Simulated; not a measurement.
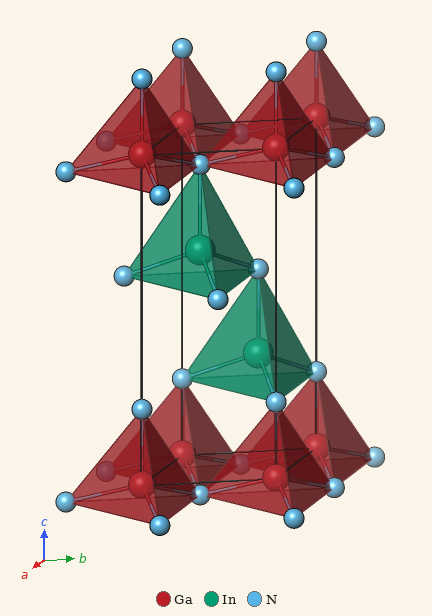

An orthographic polyhedral view of the structure, slightly off an axis. The parallelepiped is the conventional unit cell. Some neighbours outside the box are added.

In₂GaN₃, space group P3m1 (No. 156), a = 3.42 Å, b = 3.42 Å, c = 8.42 Å, α = 90.00°, β = 90.00°, γ = 120.00°.

Method used: DFT, r2SCAN, plane waves, PAW. It ran with a cutoff energy of 500 eV, k-point mesh 12×12×4, Fermi-Dirac smearing of 0.02 eV, no spin polarisation.

### Predict the gap.

A semiconductor at this level, with a gap of 0.25 eV, direct.

### Is the cell compressed or stretched against its equilibrium volume?

The computed pressure is 0.0 GPa, close to zero.

The cell started as a structure type filled with these elements by a generator (whether the compound takes this form wasn't checked). Earlier steps of the study, as a rule a relaxation of our own, may have changed the cell and positions, so they can lie some per cent off the listed ones. It was run through an electronic-structure code as a DFT input.

The r2SCAN single point behind this (6 atoms in its input) took 12 s (wall time) on 4 threads of Arm Neoverse V2, with a peak memory of 0.62 GiB. The host was shared, so the time is rough. The program was a development build.
